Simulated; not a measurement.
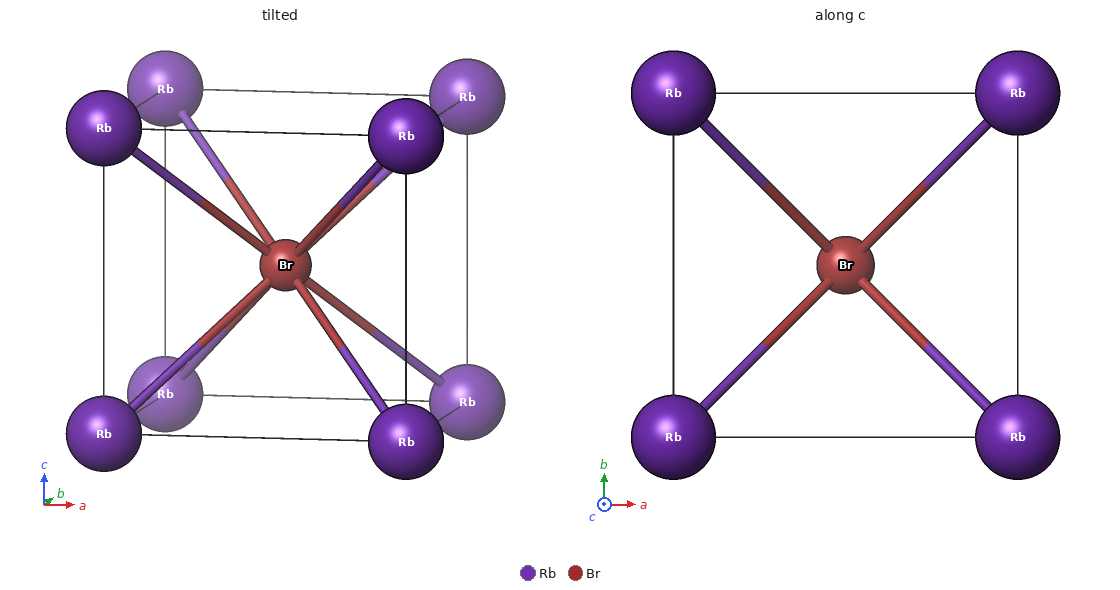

Drawn in the ball-and-stick manner and seen slightly off an axis and along the c axis. The frame is the conventional unit cell; atoms at its boundary are shown with their periodic copies. Cell: a = 4.13 Å, b = 4.13 Å, c = 4.13 Å, α = 90.00°, β = 90.00°, γ = 90.00°.

It goes back to a generated cell, made by putting these elements into a known structure type (the compound may or may not exist in this form). The picture shows the end point of a geometry optimisation with DFT, PAW plane waves, r2SCAN.

> Notes on the structure:

The compound is RbBr. The symmetry is that of Pm-3m (No. 221), on a primitive cubic lattice. Its structure type: caesium chloride (CsCl, B2) type. It has 2 atoms to the cell (1 Rb, 1 Br). About every Rb there are eight Br in a cubic arrangement at about 3.6 Å. Around each Br lie eight Rb in a cubic arrangement at about 3.6 Å. The bonds build a three-dimensional framework.

The numbers come from an electronic-structure code, DFT, PAW plane waves, r2SCAN, using an energy cutoff of 500 eV, k-points on a 6×6×6 grid, Fermi-Dirac smearing of 0.1 eV, no spin polarisation.

> How large a gap does the method give, if there is one?

An insulator at this level, with a gap of 4.82 eV on the k-mesh.

> Give the Bader charge of each element.

Rb +0.84 e; Br -0.84 e.

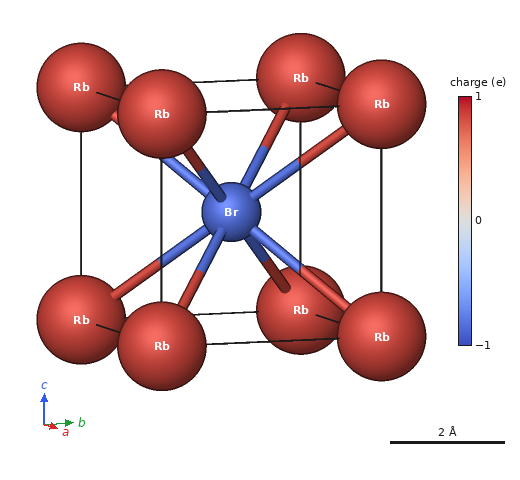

The atoms coloured by those charges. The run's cell of 2 atoms is drawn.

> Is the structure relaxed at this level of theory?

Yes. All forces vanish to within 0.01 eV/Å. The pressure is 0.0 GPa, close to zero.

Time and hardware: the run behind this (2 atoms in its input) took 16 s of wall time on 2 threads of Arm Neoverse V1. The command was `dft run input.yaml --threads 2 --pin off --max-ram 3584MiB --backend cpu --events-out ev --progress --plain --runs-dir out`. The host was shared, and the program was a development build.
